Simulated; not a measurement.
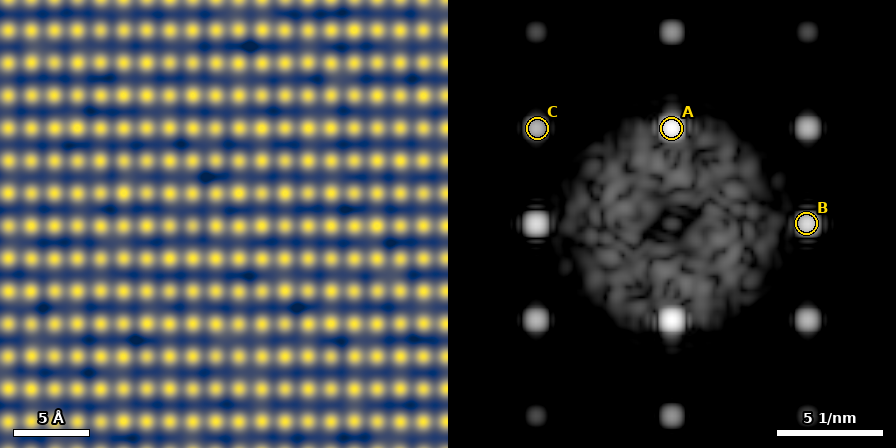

Dark-field STEM-like image of Ir (Im-3m, No. 229) along [110]. Simulated incoherent Z contrast: every atom adds Z^1.7 spread by a probe of 1.03 Å full width; channelling and multiple scattering are left out. The probe carries 15 % of its weight in a tail 2.5 times as wide. The display is stretched by a gamma of 0.8; percentages refer to the linear signal. The speckle of an amorphous layer was added. Model: coordinates from a relaxation with DFT, r2SCAN, plane waves (500 eV) with PAW, scalar-relativistic; the starting structure was generated, so it need not be a known form of this composition.

The right panel is the modulus of the image's Fourier transform on a logarithmic scale.

a = 3.088 Å, b = 3.088 Å, c = 3.088 Å, α = 90.00°, β = 90.00°, γ = 90.00°

**Index the marked spots and give their plane spacings (the zone axis points at the viewer; indices equivalent by symmetry, or all signs reversed, are as good).**

A: (1 -1 0), d = 2.18 Å; B: (002), d = 1.54 Å; C: (1 -1 -2), d = 1.26 Å. A and B enclose 90°, and every spot obeys the zone law hu + kv + lw = 0 for [110].

The r2SCAN relaxation behind this took 22 s of wall time on one thread of Intel Xeon Platinum 8259CL (Skylake/Cascade Lake). The command was `dft run input.yaml --threads 1 --pin off --max-ram 3584MiB --backend cpu --events-out ev --progress --plain --runs-dir out`. The host was shared with other jobs. The program was a development build.
